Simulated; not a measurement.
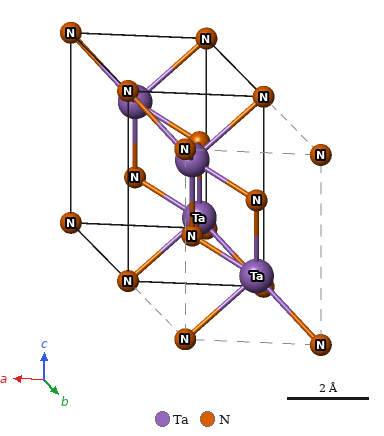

Crystal structure, ball-and-stick style, seen from a general direction. 1×2×1 cells are drawn; the solid outline is the conventional unit cell. Cell: a = 3.392 Å, b = 3.392 Å, c = 5.370 Å, α = 90.00°, β = 90.00°, γ = 120.00°.

The formula is Ta2N3. Its lattice is primitive hexagonal, its space group P-3m1 (No. 164). It has 5 atoms to the cell (2 Ta, 3 N). Ta is linked to seven N at about 2.0 to 2.4 Å. N takes two kinds of site: 1a with six Ta in an octahedral arrangement at about 2.4 Å; 2d with four Ta in a tetrahedral arrangement at about 2.0 to 2.1 Å. Some metal-metal contacts may not be counted. The bonds build a three-dimensional framework.

Starting structure: a textbook structure type filled with these elements (whether it is the usual form wasn't checked). The picture shows the end point of a geometry optimisation with DFT r2SCAN, scalar-relativistic, plane waves, PAW.

Timing: the r2SCAN cell relaxation behind this (5 atoms in its input) took 72 s of wall time on one thread of Intel Xeon 6975P-C (Granite Rapids), with a peak memory of 0.61 GiB. The host was shared, and the program was a development build.
